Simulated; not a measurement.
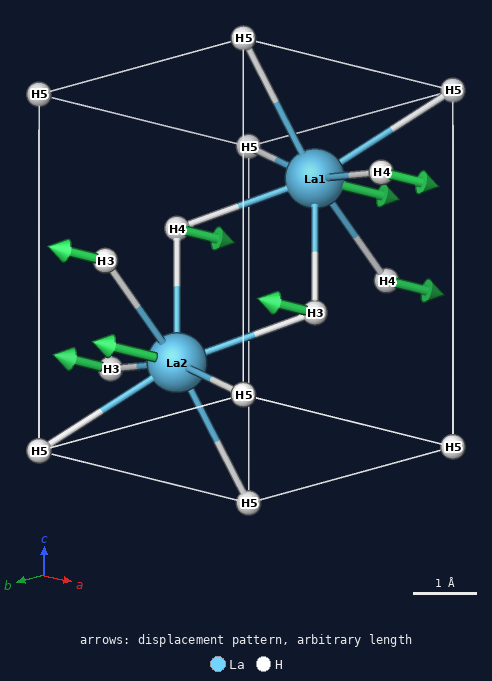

The lowest optical mode of solid La$_{2}$H$_{3}$ (a generated structure), space group P-3m1 (No. 164), at the zone centre. Displacements are drawn as green arrows; their common scale and sign are arbitrary. A ball-and-stick model of the cell of the calculation, seen from a free direction.

These are results of an electronic-structure code, DFT PBE, scalar-relativistic, plane waves, PAW, not measurements.

The input:
```yaml
crystal:
  lattice:
    - [3.8480671371, 0.0, 0.0]
    - [-1.9240335686, 3.3325238962, 0.0]
    - [0.0, 0.0, 6.4382071036]
  atoms:
    - { symbol: La, position: [0.6666666667, 0.3333333333, 0.7563190871] }
    - { symbol: La, position: [0.3333333333, 0.6666666667, 0.2436809129] }
    - { symbol: H, position: [0.6666666667, 0.3333333333, 0.3799677222] }
    - { symbol: H, position: [0.3333333333, 0.6666666667, 0.6200322778] }
    - { symbol: H, position: [0.0, 0.0, 0.0] }
basis:
  ecutwfc: 420
kpoints:
  mp_grid: { grid: [12, 12, 6] }
hamiltonian:
  xc: pbe
scf:
  occupations: { method: fermi_dirac, width: 0.15 }
output:
  eigenvalues: true
phonons:
  method: dfpt
  eigenvectors: true
  qmesh: [2, 2, 1]
  temperatures: { t_max: 1000, t_step: 100 }
  qpath:
    path:
      - [[0.0, 0.0, 0.0], [0.5, 0.0, 0.0], [0.33333333, 0.33333333, 0.0], [0.0, 0.0, 0.0], [0.0, 0.0, 0.5], [0.5, 0.0, 0.5], [0.33333333, 0.33333333, 0.5], [0.0, 0.0, 0.5]]
      - [[0.5, 0.0, 0.5], [0.5, 0.0, 0.0]]
      - [[0.33333333, 0.33333333, 0.5], [0.33333333, 0.33333333, 0.0]]
    npoints: 8
```

Run as
```bash
dft run input.yaml --threads 1 --pin off --max-ram 3072MiB --backend cpu --events-out ev --progress --plain --runs-dir out
```

The frequencies depend somewhat on the k-mesh and the smearing.

Is the structure stable against all modes at this point?

Yes: this softest mode has a real frequency, and so have all others here. That speaks for this wave vector alone: the rest of the zone isn't judged here. This is the E_g mode (doubly degenerate; one member of the set is drawn) at 51 cm⁻¹, the lowest optical level, Raman-active by symmetry. The H (1a) atoms stay at rest; atoms of one kind move against one another, with no net shift of any sublattice.

Timing: the PBE phonon run behind this took 12 min (wall time) on one thread of Arm Neoverse V1, with a peak memory of 1.5 GiB. The host was shared with other jobs. The program was a development build.
